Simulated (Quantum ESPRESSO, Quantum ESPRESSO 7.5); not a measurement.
# 2H-WS2, 1 layer against a metal electrode, stepped through the charge of the slab

Wanted: a table for 2H-WS2, 1 layer against a metal electrode against the charge of the slab, and what can be fitted to it.

Main program and level: Quantum ESPRESSO 7.5; plane-wave DFT, PBE, GBRV ultrasoft pseudopotentials (geometry by pw.x at PBE-D3(BJ), GBRV ultrasoft).

## Step 1: Set-up

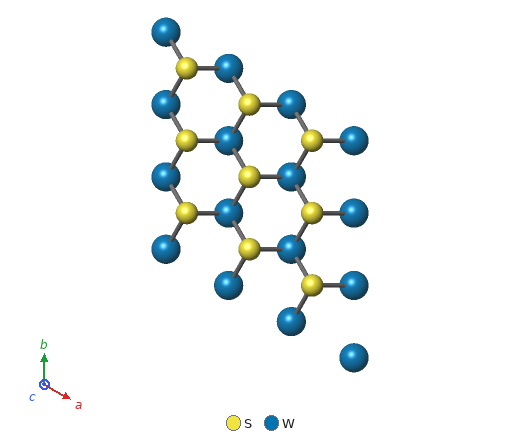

Start, viewed from above; sulfur yellow, tungsten blue. 3×3×1 cells are drawn. Bonds to atoms that aren't drawn are left out. Some periodic images of atoms are drawn too.

The cell holds 3 atoms: 2 S and 1 W. Its edges and angles: a = 3.180 Å, b = 3.180 Å, c = 19.476 Å, α = 90.0°, β = 90.0°, γ = 120.0°. It derives from WS2. Vacuum lies along c.

Set-up: The slab is relaxed neutral under PBE-D3(BJ), then held. ESM with bc3: vacuum below and a metal electrode about 6 Å above the top atoms. Fermi-Dirac smearing of 0.004 Ry and a dense mesh. Charges are set per cell from the starting area.

Members 2, 3, 4.5, 6, 7 and 8 took the same steps and show in the table alone.

## Step 2: Relaxing cell and ions of the reference

What the set-up leaves free in this member is relaxed.

The input, ref.relax.in:

```
&control
  prefix = 'ref.relax'
  outdir = './out'
  pseudo_dir = './pseudo'
  nstep = 80
  forc_conv_thr = 0.0004
  calculation = 'vc-relax'
  etot_conv_thr = 1e-06
/
&system
  ibrav = 0
  nat = 3
  ntyp = 2
  ecutwfc = 50
  ecutrho = 250
  vdw_corr = 'grimme-d3'
  dftd3_version = 4
  occupations = 'smearing'
  smearing = 'fd'
  degauss = 0.004
/
&electrons
  conv_thr = 1e-09
  mixing_beta = 0.4
  electron_maxstep = 120
  mixing_mode = 'plain'
/
&ions
/
&cell
  cell_dofree = '2Dxy'
  press_conv_thr = 0.3
/
ATOMIC_SPECIES
  S   32.0600  s_pbe_v1.4.uspp.F.UPF
  W   183.8400  w_pbe_v1.2.uspp.F.UPF
CELL_PARAMETERS angstrom
  3.18000000000000 0.00000000000000 0.00000000000000
  -1.59000000000000 2.75396078403451 0.00000000000000
  0.00000000000000 0.00000000000000 19.47562023241895
ATOMIC_POSITIONS crystal
  S   0.333333333300 0.666666666700 0.410769973153
  W   0.000000000000 0.000000000000 0.500000000000
  S   0.333333333300 0.666666666700 0.589230026847
K_POINTS automatic
  12 12 1 0 0 0
```

Started as:

```
> OMP_NUM_THREADS=1 mpirun -n 4 pw.x -nk 4 -in ref.relax.in > ref.relax.out
```

What it wrote:

```text
Program PWSCF v.7.5 starts
[citation notice left out]

     Parallel version (MPI & OpenMP), running on       4 processor cores
     Number of MPI processes:                 4
     Threads/MPI process:                     1

     MPI processes distributed on     1 nodes
[...]
Current dimensions of program PWSCF are:
     Max number of different atomic species (ntypx) = 10
     Max number of k-points (npk) =  40000
     Max angular momentum in pseudopotentials (lmaxx) =  4
     Message from routine setup:
     using ibrav=0 with symmetry is DISCOURAGED, use correct ibrav instead

     K-points division:     npool     =       4
     Subspace diagonalization in iterative solution of the eigenvalue problem:
     a serial algorithm will be used

     G-vector sticks info
     --------------------
     sticks:   dense  smooth     PW     G-vecs:    dense   smooth      PW
     Sum         625     499    151                76817    55095    9109

     Using Slab Decomposition

     bravais-lattice index     =            0
     lattice parameter (alat)  =       6.0093  a.u.
     unit-cell volume          =    1150.9932 (a.u.)^3
     number of atoms/cell      =            3
     number of atomic types    =            2
     number of electrons       =        26.00
     number of Kohn-Sham states=           17
     kinetic-energy cutoff     =      50.0000  Ry
     charge density cutoff     =     250.0000  Ry
     scf convergence threshold =      1.0E-09
     mixing beta               =       0.4000
     number of iterations used =            8  plain     mixing
     energy convergence thresh.=      1.0E-06
     force convergence thresh. =      4.0E-04
     press convergence thresh. =      3.0E-01
     Exchange-correlation= SLA  PW   PBE  PBE
                           (   1   4   3   4   0   0   0)
     nstep                     =           80

     celldm(1)=   6.009329  celldm(2)=   0.000000  celldm(3)=   0.000000
     celldm(4)=   0.000000  celldm(5)=   0.000000  celldm(6)=   0.000000

     crystal axes: (cart. coord. in units of alat)
               a(1) = (   1.000000   0.000000   0.000000 )
               a(2) = (  -0.500000   0.866025   0.000000 )
               a(3) = (   0.000000   0.000000   6.124409 )

     reciprocal axes: (cart. coord. in units 2 pi/alat)
               b(1) = (  1.000000  0.577350 -0.000000 )
               b(2) = (  0.000000  1.154701  0.000000 )
               b(3) = (  0.000000 -0.000000  0.163281 )

     PseudoPot. # 1 for S  read from file:
     ./pseudo/s_pbe_v1.4.uspp.F.UPF
     Pseudo is Ultrasoft + core correction, Zval =  6.0
     Generated by new atomic code, or converted to UPF format
     Using radial grid of  907 points,  6 beta functions with:
                l(1) =   0
                l(2) =   0
                l(3) =   1
                l(4) =   1
                l(5) =   2
                l(6) =   2
     Q(r) pseudized with  8 coefficients,  rinner =    1.300   1.300   1.300
                                                       1.300   1.300

     PseudoPot. # 2 for W  read from file:
     ./pseudo/w_pbe_v1.2.uspp.F.UPF
     Pseudo is Ultrasoft + core correction, Zval = 14.0
     Generated by new atomic code, or converted to UPF format
     Using radial grid of  923 points,  8 beta functions with:
                l(1) =   0
                l(2) =   0
                l(3) =   0
                l(4) =   1
                l(5) =   1
                l(6) =   2
                l(7) =   2
                l(8) =   3
     Q(r) pseudized with  6 coefficients,  rinner =    1.350   1.350   1.350
                                                       1.350   1.350   1.350
                                                       1.350

     atomic species   valence    mass     pseudopotential
     S                 6.00    32.06000     S ( 1.00)
     W                14.00   183.84000     W ( 1.00)

     12 Sym. Ops. (no inversion) found

   Cartesian axes

     site n.     atom                  positions (alat units)
         1        S      tau(   1) = (  -0.0000000   0.5773503   2.5157233  )
         2        W      tau(   2) = (   0.0000000   0.0000000   3.0622044  )
         3        S      tau(   3) = (  -0.0000000   0.5773503   3.6086856  )

     --------------------------------------------
     DFT-D3 Dispersion Correction (3-body terms):
     --------------------------------------------
       Reference C6 values for interpolation:

         atom   Coordination number   C6
         S          0.000           268.01
         S          0.995           261.99
         S          1.990           251.62
         W          0.000          1628.72
         W          1.929          1086.81
         W         10.915           796.19

       Values used:

         atom   Coordination number  R0_AB[au]  C6      C8
         S          3.491            3.128    251.62  12327.25
         W          9.573            3.766    796.19 128250.55
         S          3.491            3.128    251.62  12327.25

         Molecular C6 ( Ry / a.u.^6 ) =      3588.74

     number of k points=    19  Fermi-Dirac smearing, width (Ry)=  0.0040
                       cart. coord. in units 2pi/alat
        k(    1) = (   0.0000000   0.0000000   0.0000000), wk =   0.0138889
        k(    2) = (   0.0000000   0.0962250   0.0000000), wk =   0.0833333
        k(    3) = (   0.0000000   0.1924501   0.0000000), wk =   0.0833333
        k(    4) = (   0.0000000   0.2886751   0.0000000), wk =   0.0833333
        k(    5) = (   0.0000000   0.3849002   0.0000000), wk =   0.0833333
        k(    6) = (   0.0000000   0.4811252   0.0000000), wk =   0.0833333
        k(    7) = (   0.0000000  -0.5773503   0.0000000), wk =   0.0416667
        k(    8) = (   0.0833333   0.1443376   0.0000000), wk =   0.0833333
        k(    9) = (   0.0833333   0.2405626   0.0000000), wk =   0.1666667
        k(   10) = (   0.0833333   0.3367877   0.0000000), wk =   0.1666667
[...]
k(   19) = (   0.3333333   0.5773503   0.0000000), wk =   0.0277778

     Dense  grid:    76817 G-vectors     FFT dimensions: (  32,  32, 192)

     Smooth grid:    55095 G-vectors     FFT dimensions: (  27,  27, 180)

     Estimated max dynamical RAM per process >     196.12 MB

     Estimated total dynamical RAM >     728.23 MB

     Check: negative core charge=   -0.000001

     Initial potential from superposition of free atoms

     starting charge      25.8996, renormalised to      26.0000

     negative rho (up, down):  6.138E-02 0.000E+00
     Starting wfcs are   21 randomized atomic wfcs

[...]
atom    3 type  1   force =     0.00000000    0.00000000   -0.07185973

     Total force =     0.101625     Total SCF correction =     0.000072

     Computing stress (Cartesian axis) and pressure

     negative rho (up, down):  6.682E-02 0.000E+00
          total   stress  (Ry/bohr**3)                   (kbar)     P=      -33.27
  -0.00013628   0.00000000   0.00000000          -20.05        0.00        0.00
   0.00000000  -0.00013628   0.00000000            0.00      -20.05        0.00
  -0.00000000   0.00000000  -0.00040584           -0.00        0.00      -59.70

     Energy error            =      2.1E-02 Ry
     Gradient error          =      7.2E-02 Ry/Bohr
     Cell gradient error     =      2.0E+01 kbar

     number of scf cycles    =   2
     number of bfgs steps    =   1

     enthalpy           old  =    -207.5514203016 Ry
     enthalpy           new  =    -207.5719621571 Ry

     CASE: enthalpy          _new < enthalpy          _old

     new trust radius        =       0.1138989441 bohr
     new conv_thr            =       0.0000000010 Ry

     new unit-cell volume =   1126.08655 a.u.^3 (   166.86881 Ang^3 )
     density =      2.46749 g/cm^3

CELL_PARAMETERS (angstrom)
   3.145405352   0.000000000   0.000000000
  -1.572702676   2.724000940   0.000000000
   0.000000000   0.000000000  19.475620232

ATOMIC_POSITIONS (crystal)
S                0.3333333333        0.6666666667        0.4166781861
W                0.0000000000        0.0000000000        0.5000000000
S                0.3333333333        0.6666666667        0.5833218139

[...]
NEW-OLD atomic charge density approx. for the potential
     New effective cutoffs (rho, wfc):  255.50   51.09

     Check: negative core charge=   -0.000001

     negative rho (up, down):  6.698E-02 0.000E+00

     total cpu time spent up to now is       80.0 secs

     per-process dynamical memory:    86.0 Mb

     Self-consistent Calculation

     iteration #  1     ecut=    50.00 Ry     beta= 0.40
     Davidson diagonalization with overlap
     ethr =  1.00E-06,  avg # of iterations =  9.9

     negative rho (up, down):  6.700E-02 0.000E+00

     total cpu time spent up to now is       85.1 secs

     total energy              =    -207.58359597 Ry
     estimated scf accuracy    <       0.00312811 Ry

[...]
iteration # 11     ecut=    50.00 Ry     beta= 0.40
[...]
negative rho (up, down):  6.699E-02 0.000E+00

[...]
End of self-consistent calculation

[...]
the Fermi energy is     0.6127 ev

!    total energy              =    -207.58472948 Ry
     estimated scf accuracy    <          9.6E-10 Ry
     smearing contrib. (-TS)   =      -0.00000000 Ry
     internal energy E=F+TS    =    -207.58472948 Ry

     The total energy is F=E-TS. E is the sum of the following terms:
     one-electron contribution =   -1075.23060433 Ry
     hartree contribution      =     537.59905068 Ry
     xc contribution           =     -58.15735617 Ry
     ewald contribution        =     388.27167699 Ry
     DFT-D3 Dispersion         =      -0.06749665 Ry

     convergence has been achieved in  11 iterations

     negative rho (up, down):  6.699E-02 0.000E+00

     Forces acting on atoms (cartesian axes, Ry/au):

     atom    1 type  1   force =     0.00000000    0.00000000    0.02982170
     atom    2 type  2   force =    -0.00000000   -0.00000000    0.00000000
     atom    3 type  1   force =     0.00000000    0.00000000   -0.02982170

     Total force =     0.042174     Total SCF correction =     0.000108

     Computing stress (Cartesian axis) and pressure

     negative rho (up, down):  6.699E-02 0.000E+00
          total   stress  (Ry/bohr**3)                   (kbar)     P=      -10.82
  -0.00002717  -0.00000000   0.00000000           -4.00       -0.00        0.00
  -0.00000000  -0.00002717   0.00000000           -0.00       -4.00        0.00
   0.00000000  -0.00000000  -0.00016641            0.00       -0.00      -24.48

     Energy error            =      1.3E-02 Ry
     Gradient error          =      3.0E-02 Ry/Bohr
     Cell gradient error     =      4.0E+00 kbar

     number of scf cycles    =   3
     number of bfgs steps    =   2

     enthalpy           old  =    -207.5719621571 Ry
     enthalpy           new  =    -207.5847294819 Ry

     CASE: enthalpy          _new < enthalpy          _old

     new trust radius        =       0.0774798285 bohr
     new conv_thr            =       0.0000000007 Ry

     new unit-cell volume =   1120.52726 a.u.^3 (   166.04501 Ang^3 )
     density =      2.47973 g/cm^3

CELL_PARAMETERS (angstrom)
   3.137631588   0.000000000   0.000000000
  -1.568815794   2.717268663   0.000000000
   0.000000000   0.000000000  19.475620232

ATOMIC_POSITIONS (crystal)
S                0.3333333333        0.6666666667        0.4187834110
W               -0.0000000000       -0.0000000000        0.5000000000
S                0.3333333333        0.6666666667        0.5812165890

[...]
NEW-OLD atomic charge density approx. for the potential
     New effective cutoffs (rho, wfc):  256.76   51.35

     Check: negative core charge=   -0.000001

     negative rho (up, down):  6.703E-02 0.000E+00

     total cpu time spent up to now is      117.1 secs

     per-process dynamical memory:    86.0 Mb

[...]
!    total energy              =    -207.58682167 Ry
[...]
Total force =     0.003760     Total SCF correction =     0.000001
[...]
number of bfgs steps    =   3
[...]
new trust radius        =       0.0086982028 bohr
[...]
!    total energy              =    -207.58695458 Ry
[...]
Total force =     0.002094     Total SCF correction =     0.000022
[...]
number of bfgs steps    =   4
[...]
new trust radius        =       0.0147880883 bohr
[...]
!    total energy              =    -207.58708243 Ry
[...]
Total force =     0.004580     Total SCF correction =     0.000015
[...]
number of bfgs steps    =   5
[...]
new trust radius        =       0.0187166226 bohr
[...]
!    total energy              =    -207.58717898 Ry
[...]
Total force =     0.003311     Total SCF correction =     0.000004
[...]
number of bfgs steps    =   6
[...]
new trust radius        =       0.0056976881 bohr
[...]
!    total energy              =    -207.58719455 Ry
[...]
Total force =     0.000929     Total SCF correction =     0.000003
[...]
number of bfgs steps    =   7
[...]
new trust radius        =       0.0014187043 bohr
[...]
!    total energy              =    -207.58719562 Ry
[...]
Total force =     0.000074     Total SCF correction =     0.000004
[...]
number of bfgs steps    =   8
[...]
new trust radius        =       0.0002490444 bohr
[...]
!    total energy              =    -207.58719564 Ry
[...]
Total force =     0.000001     Total SCF correction =     0.000002
[...]
Self-consistent Calculation

     iteration #  1     ecut=    50.00 Ry     beta= 0.40
     Davidson diagonalization with overlap
     ethr =  1.00E-06,  avg # of iterations = 14.6

     negative rho (up, down):  6.323E-02 0.000E+00

     total cpu time spent up to now is      316.8 secs

     total energy              =    -207.57303386 Ry
     estimated scf accuracy    <       0.10748437 Ry

[...]
iteration #  7     ecut=    50.00 Ry     beta= 0.40
[...]
[key lines of the parts left out:]
total energy              =    -207.58713372 Ry
the Fermi energy is     0.5782 ev
convergence has been achieved in   6 iterations
```

Run time: 6.1 min. Hardware: 4 MPI ranks of Intel Xeon at 2.70GHz, shared host; peak memory 0.94 GiB.

Step by step:

```tsv
step	energy less that of the first step (eV)	largest force (eV/Å)	volume (Å³)
1	0.0000	2.6622	170.56
2	-0.2795	1.8476	168.69
3	-0.4532	0.7667	166.87
4	-0.4817	0.0684	166.05
5	-0.4835	0.0381	166.48
6	-0.4852	0.0833	167.21
7	-0.4865	0.0602	168.15
8	-0.4867	0.0169	168.39
9	-0.4867	0.0013	168.38
10	-0.4867	0.0000	168.37
11	-0.4861	0.0001	168.37
```

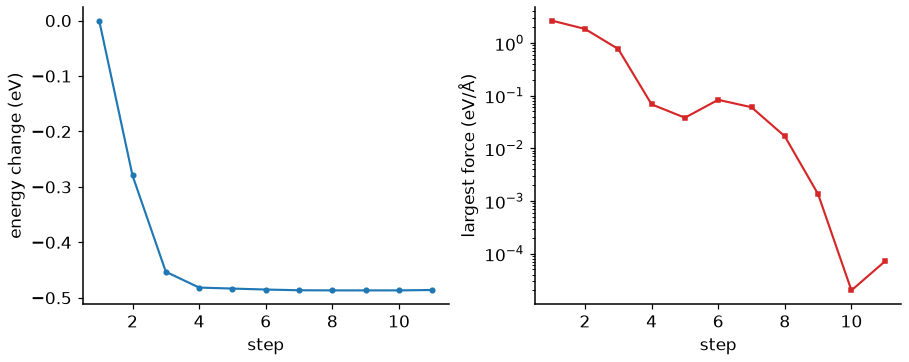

Energy and largest force along the relaxation.

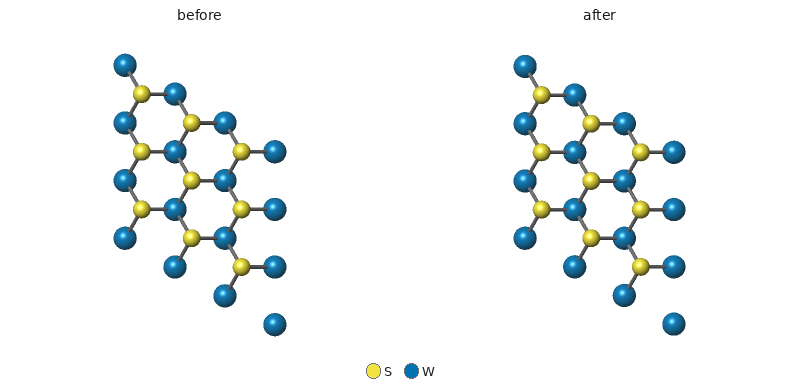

Before and after, at one scale. Bonds to atoms that aren't drawn are left out.

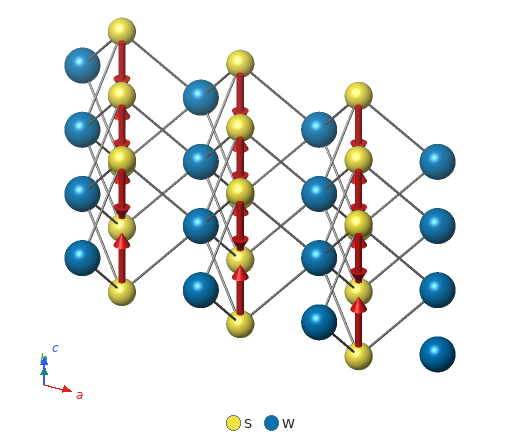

Displacements in the relaxation, exaggerated, measured against the changing cell; the longest in the cell stands for 0.16 Å. Bonds to atoms that aren't drawn are left out. 3×3×1 cells are drawn. Some periodic images of atoms are drawn too.

```tsv
cell as run	before	after	change
a (Å)	3.180	3.160	-0.6 %
b (Å)	3.180	3.160	-0.6 %
```

The atoms that moved most (Å, along periodic axes as changes of fractional coordinates times the final cell, across vacuum about the mean position):

```tsv
atom	dx	dy	dz	length
S3	0.000	0.000	-0.161	0.161
S1	0.000	0.000	0.161	0.161
```

The relaxed structure:

```xyz
3
Lattice="3.1595 0.0000 0.0000 -1.5798 2.7362 0.0000 0.0000 0.0000 19.4756" Properties=species:S:1:pos:R:3
S     0.0000    1.8241    8.1606
W     0.0000    0.0000    9.7378
S     0.0000    1.8241   11.3150
```

 The last row is no step: it is a fresh SCF in the final cell with a new plane-wave basis, +1 meV from the row before.

Read from the output:

| Property | Result |
| --- | --- |
| free energy | -2824.3670 eV |
| Fermi energy | 0.5781 eV |

(Part 1 of 2 ends here.)

[Logs are printed without paths, hosts, clocks, repeated set-up lines and the standing remarks that a program may print on its own settings, such as how far it seeks lower states.]

[Hosts, paths, dates, database ids (printed as entryN), source tags and the programs' standing remarks are cut or masked in the printed files.]

[Maps of the electrostatic potential energy from the unnamed code leave out the sawtooth potential of an applied field or a dipole correction, so their vacuum need not be flat; planar profiles and work functions include it.]
